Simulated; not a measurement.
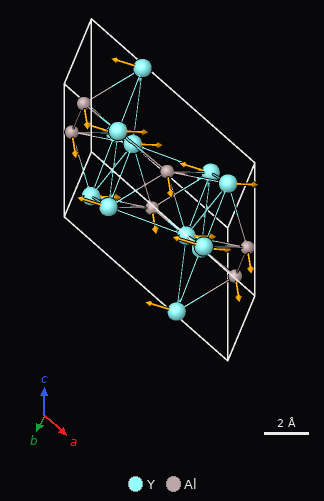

Normal modes of solid Y$_{2}$Al (a generated structure), space group C2/m (No. 12), at the zone centre. The optical levels lie at 62, 82, 89, 91, 104, 108, 111, 123, 131, 207, 211, 214, 232 (×2), 245 cm⁻¹. One mode is drawn. The orange arrows are the displacements of the atoms (eigenvector over the root of the mass), of arbitrary overall length and sign. A ball-and-stick model of the conventional cell (2 times the calculation's cell), seen from a free direction. Lengths and directions refer to the drawn axes.

Theory: DFT PBE, scalar-relativistic, plane waves, PAW. (plane-wave cutoff 420 eV; k-point mesh 8 × 8 × 8; occupations fermi dirac; smearing width 0.15 eV; no spin polarisation)

The frequencies depend somewhat on the k-mesh and the smearing.

Q: To which level does it belong?

A: The level at 62 cm⁻¹. This is the B_u mode, the lowest optical level, infrared-active by symmetry. The kinetic energy is shared as Y 87 %, Al 13 %. The crystal is a metal, so free carriers screen the infrared response.

Run time: the PBE phonon run behind this took 18 min on 4 threads of Arm Neoverse V2, with a peak memory of 3.4 GiB. Launch command: `dft run input.yaml --threads 4 --pin off --max-ram 8192MiB --backend cpu --events-out ev --progress --plain --runs-dir out`. The host was shared, so the time is rough. The program was a development build.
